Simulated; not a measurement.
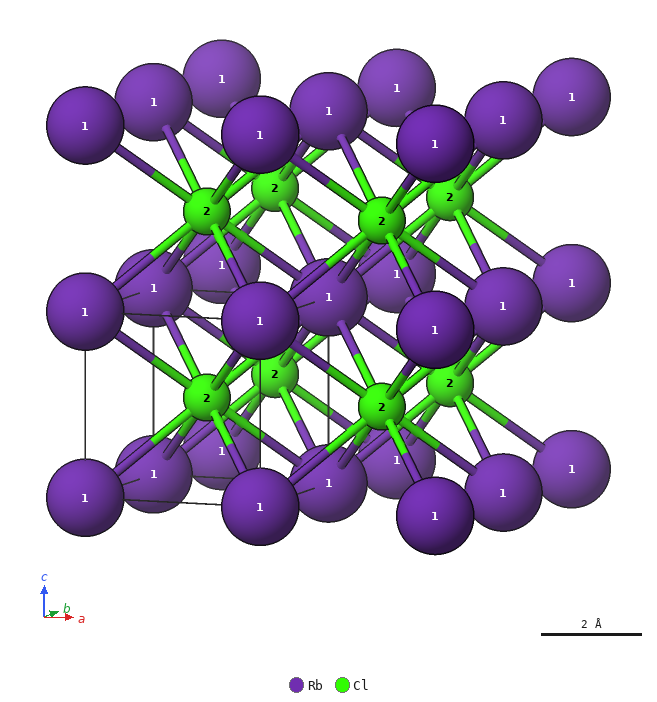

Fig. 1: The structure (ball-and-stick view of the cell of the calculation, repeated 2 × 2 × 2, seen slightly off an axis; atoms are numbered from 1 in the order of the input). An atom can appear more than once, as a periodic image. Near neighbours in the periodic cell (some may lie outside the picture): Rb has 8 Cl at 3.27 Å; Cl has 8 Rb at 3.27 Å.

**Run report: RbCl, single-point calculation**

RbCl (Pm-3m, 2 atoms in the cell), computed with DFT PBEsol, scalar-relativistic, plane waves, PAW, no spin polarisation.

Figures and captions count atoms from 1; the log counts them from 0 in places.

**The input**
```yaml
crystal:
  lattice:
    - [3.7796191193, 0.0, 0.0]
    - [0.0, 3.7796191193, 0.0]
    - [0.0, 0.0, 3.7796191193]
  atoms:
    - { symbol: Rb, position: [0.0, 0.0, 0.0] }
    - { symbol: Cl, position: [0.5, 0.5, 0.5] }
basis:
  ecutwfc: 420
  ecutrho_ratio: 4
kpoints:
  mp_grid: { grid: [10, 10, 10] }
hamiltonian:
  xc: pbesol
scf:
  occupations: { method: gaussian, width: 0.05 }
output:
  forces: true
  stress: true
  eigenvalues: true
```

Hardware: 4 threads of Arm Neoverse V1, 24 GiB of memory available, shared host.

Launched with:
```bash
dft run input.yaml --threads 4 --pin off --max-ram 8192MiB --backend cpu --events-out ev --progress --plain --runs-dir out
```

**Log**
```
Engine: dft, aarch64-unknown-linux-gnu
Pseudopotentials: kind: paw
Pseudopotential: Rb, paw, valence charge 9, recommended cutoff 420 eV (normal), Rb.paw
Pseudopotential: Cl, paw, valence charge 7, recommended cutoff 420 eV (normal), Cl.paw
Functional definition: PBEsol
  exchange = pbesol_x
  correlation = pbesol_c
Crystal: 2 atoms, lattice volume = 53.994 Å³
Basis set: ecut = 420 eV, 1021 PW (Γ), exchange–correlation on 54×54×54 points (8 copies of the dense FFT grid, shifted against one another)
Bands: 12, of which v1, the nominal top of the filled ones, is band 8 counted from 1 (7 counted from 0)
Symmetry: 48 space group operations
Space group: Pm-3m (ITA 221), of the structure as read, at distance tolerance 3.8e-5 Å
k-points: 56 of 1000
Non-local potential: Rb, projectors of the file, l = 0: 3, l = 1: 2, l = 2: 2
Non-local potential: Cl, projectors of the file, l = 0: 2, l = 1: 2, l = 2: 2
PAW form: soft (Blöchl's): semilocal exchange-correlation on the pseudo side does not see the compensation charge
PAW frozen core: Rb, regenerated for the run's functional, and the local potential with it (the file was generated under x = pbe(κ = 0.804, μ = 0.2195149727645171), c = pbe(β = 0.06672455060314922))
PAW frozen core: Cl, regenerated for the run's functional, and the local potential with it (the file was generated under x = pbe(κ = 0.804, μ = 0.2195149727645171), c = pbe(β = 0.06672455060314922))
PAW one-centre angular grid: Rb, 110 points (default); XC on 64 Gauss nodes
PAW one-centre angular grid: Cl, 110 points (default); XC on 64 Gauss nodes
Initial density: superposition of atomic densities (neutral atoms: chi_scale 0, normalization atom), corrected by the library's trained network
Initial wavefunctions: pseudopotential atomic-orbital guess
Functional: x = pbesol(κ = 0.804, μ = 0.12345679012345678), c = pbesol(β = 0.046)
SCF iter   1: F=—  HF=-4281.589752 eV  |F-HF|=—  |Δ(HF+E_count)|=         —  Δρ=3.99e-3  dr2=1.31e-2  ethr=1.77e-3  ⟨swp⟩=8.5  Hψ=4830  notcnv=0
preconditioner: auto → none  [insulator: Δε(μ)=5.274 eV  Ē_g=14.070 eV  σ=0.050 eV  W_gap=1.00  n_scr=6 (ndim 8)  ℏωp=18.9 eV  f_vac=0.000  D(μ)=0.00/eV (n_scr^D=0)  ε∞_Penn≈2.8]
SCF iter   2: F=—  HF=-4281.586430 eV  |F-HF|=—  |Δ(HF+E_count)|=   3.32e-3  Δρ=1.23e-3  dr2=5.42e-4  ethr=8.21e-5  ⟨swp⟩=2.1  Hψ=1633  notcnv=0
SCF iter   3: F=—  HF=-4281.586366 eV  |F-HF|=—  |Δ(HF+E_count)|=   6.34e-5  Δρ=5.43e-4  dr2=9.51e-5  ethr=3.39e-6  ⟨swp⟩=2.3  Hψ=928  notcnv=0
SCF iter   4: F=—  HF=-4281.586389 eV  |F-HF|=—  |Δ(HF+E_count)|=   2.25e-5  Δρ=1.50e-4  dr2=9.29e-6  ethr=5.95e-7  ⟨swp⟩=1.0  Hψ=686  notcnv=0
SCF iter   5: F=—  HF=-4281.586390 eV  |F-HF|=—  |Δ(HF+E_count)|=   1.44e-6  Δρ=1.91e-5  dr2=1.75e-7  ethr=5.81e-8  ⟨swp⟩=2.0  Hψ=967  notcnv=0
SCF iter   6: F=-4281.586390 eV  HF=-4281.586390 eV  |F-HF|=1.06e-9  |Δ(HF+E_count)|=   6.28e-8  Δρ=1.42e-6  dr2=9.72e-10  ethr=6.25e-10  ⟨swp⟩=5.8  Hψ=3334  notcnv=0
SCF 1 converged in 6 iterations: F = -4281.586390 eV  dr2 = 9.72e-10
  greatest PAW one-centre occupation: 0.973 electrons in one spin orbital (limit 2), on the Rb atom at site 0 (counted from 0), in its partial waves of l = 0
SCF converged after 6 iterations
Free energy (F): -4281.586390 eV
Harris-Foulkes:  -4281.586390 eV  (|F-HF|=1.06e-9)
Internal energy: -4281.586390 eV  (E = F + TS)
E sigma→0 (E₀):  -4281.586390 eV
Fermi energy:    6.268291 eV
--- Per-component energies (eV) ---
  E_band       = -70.725798
  E_kinetic    = 355.745629
  E_local      = -661.576286  (includes V_loc(G=0)·N_el)
  E_nonlocal   = 203.699361
  E_hartree    = 163.245683
  E_xc         = -236.694760
  E_vxc        = -259.622251  (∫ρ·V_xc dr)
  E_paw        = -3211.106523  (= ΣΔE_a)
  E_vpaw       = -35.464261  (= ΣTr[D̂ρ^β])
  E_aug_tail   = 0.000093  (compensation charges beyond the density's cutoff)
  E_ewald      = -895.101689
  E_core_change = 0.202103  (= ΣΔE_core)
  E_smearing   = -0.000000  (= −TS)
  E_closure    = -0.000000  (closes the sum)
  Σ components = -4281.586390   (vs F -4281.586390, Δ=0.00e0)
--- Forces (eV/Å), atoms counted from 1 ---
  atom   1  Rb    -0.00000000    -0.00000000     0.00000000
  atom   2  Cl     0.00000000    -0.00000000     0.00000000
  max |Σ_I F_I| component: 4.60e-31 eV/Å
--- Stress (GPa, compression-positive) ---
        2.094576       0.000000       0.000000
        0.000000       2.094576      -0.000000
        0.000000      -0.000000       2.094576
  P = ⅓ Tr σ = 2.0946 GPa (20.946 kbar)
--- Band table (eV; the first three rows and the last of 56) ---
  k-point 0: bands = ["-20.7105", "-8.9761", "-4.5830", "-4.5830", "-4.5830", "3.5197", "3.5197", "3.5197", "8.9463", "9.5510", "9.5510", "14.8863"]
  k-point 1: bands = ["-20.7047", "-8.9819", "-4.6128", "-4.5725", "-4.5725", "3.2960", "3.5018", "3.5018", "9.2351", "9.6413", "9.8316", "14.8117"]
  k-point 2: bands = ["-20.6894", "-8.9987", "-4.6836", "-4.5446", "-4.5446", "2.7863", "3.4542", "3.4542", "9.9074", "9.9606", "10.5836", "14.6722"]
  k-point 55: bands = ["-20.5445", "-8.5493", "-5.0325", "-5.0325", "-5.0325", "2.0378", "2.0378", "2.0378", "13.6473", "13.6473", "13.6473", "13.8881"]
```

**Key numbers**

| quantity | value |
| --- | --- |
| outcome | converged |
| space group (tolerance 0.01 Å) | Pm-3m (221) |
| electrons treated | 16 |
| free energy | −4281.5864 eV |
| Fermi energy | 6.268 eV |
| gap on the k-point mesh | 5.36 eV |
| pressure | 2.09 GPa |
| largest force (length of the vector) | under 0.001 eV/Å |
| wall time | 1.3 s (CPU time 2.9 s) |
| peak memory | 0.32 GiB |
